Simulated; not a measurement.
**C3H8S: density, localisation and related maps**

```xyz
12

C    -1.8321   -0.1774   -0.7227
C    -0.3480    0.0751   -0.5042
C     0.4352    0.1186   -1.8061
S     2.2027    0.5008   -1.6135
H    -2.0066   -1.1349   -1.2394
H    -2.2876    0.6165   -1.3362
H    -2.3768   -0.2119    0.2327
H    -0.1926    1.0243    0.0346
H     0.0751   -0.7126    0.1433
H     0.3221   -0.8213   -2.3701
H     0.0542    0.9215   -2.4582
H     2.5247   -0.6061   -0.9092
```

Geometry: PBE0-D3(BJ)/def2-SVP.

These are results of isolated molecule in a Gaussian basis; Kohn-Sham density functional theory, functional PBE0, not measurements.

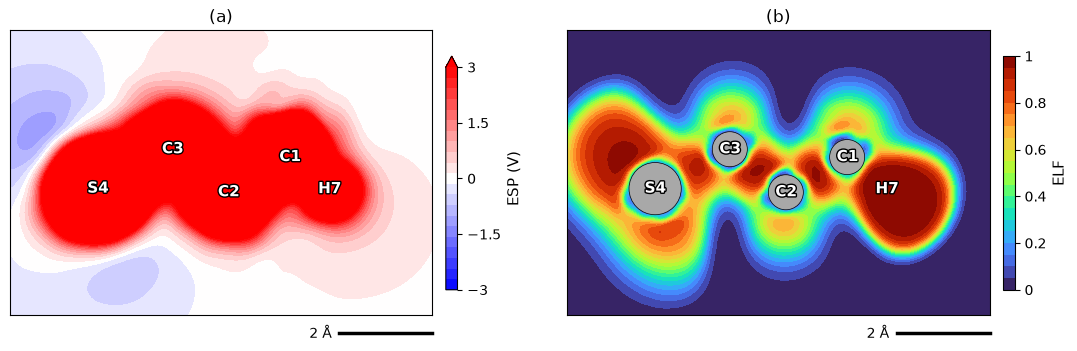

Figure 1. (a) electrostatic potential; (b) electron localisation function on the plane of atoms C2, C1 and H7. Grey discs cover the atomic cores in the ELF map.

Read the bonding off the picture.

- The plane passes through C, S and H nuclei.
- C–C (1.52 Å): the ELF peaks at about 0.95 between the atoms; localised, covalent bonding.
- C–S (1.82 Å): the ELF peaks at about 0.90 between the atoms (a covalent bond).
- C–H (1.10 Å): the ELF climbs to about 1 towards the hydrogen, as it does in any bond to H (an ordinary covalent bond to hydrogen).
- The ELF also peaks beside S4, away from the bonds: lone-pair regions.
- In this plane, outside the dense part of the molecule, the potential is most negative (−1.1 V) near S4.

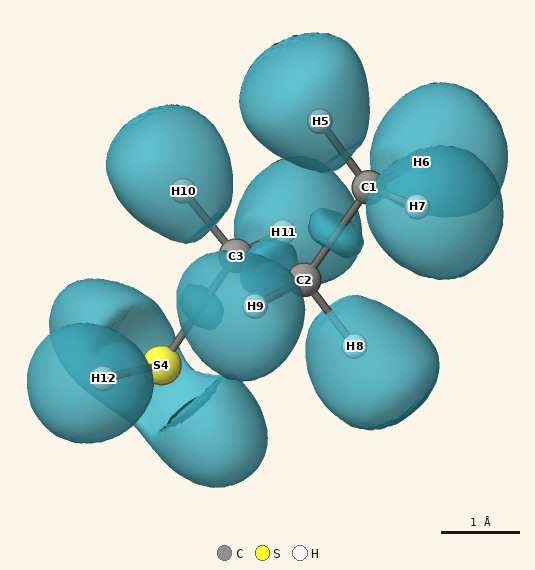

Figure 2. Isosurface of the electron localisation function at 0.85 (cyan), seen at an oblique angle. Only the valence region is drawn (cores and ρ < 0.01 e/Å³ removed).

Describe the localisation domains.

At this value the surface marks out two regions between bonded C–C atoms (shared pairs), one region between bonded C–S atoms (shared pairs), eight regions around hydrogen nuclei and one region wrapped around S (its lone pairs, merged into a ring or cap).

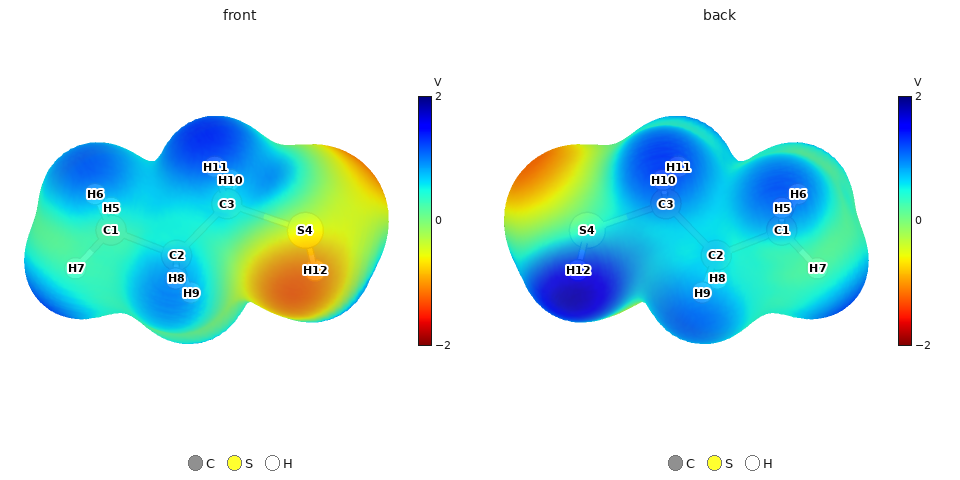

Figure 3. The molecular electrostatic potential painted on the density surface at 0.004 e/bohr³, seen from the front and from behind; red is negative and blue positive.

Where is the surface potential most negative and most positive?

The most negative region (about −1.2 V, or −28 kcal/mol for a unit charge) lies over S4, the most positive (about +1.7 V, or +39 kcal/mol for a unit charge) over H12.

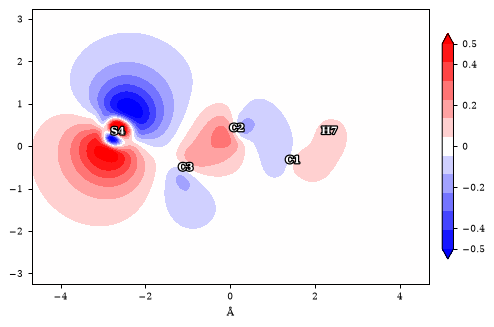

Figure 4. The HOMO on the plane of atoms C2, C3 and S4 (values in Å⁻³ᐟ²; the overall sign is arbitrary).

Where does this orbital lie, and at what energy?

Its weight (Hirshfeld) is mainly on S4 (about 80 %) and C3 (about 5 %); largely a lone pair of S4. Its energy is −6.79 eV.

Cost: the run behind this (12 atoms in its input) took 6 s (wall time) on 2 threads of Arm Neoverse V2. The command was `dft run input.yaml --threads 2 --pin off --max-ram 4350MiB --events-out events.jsonl --progress --plain --runs-dir runs`. The host was shared, so the time is rough. The program was a development build.
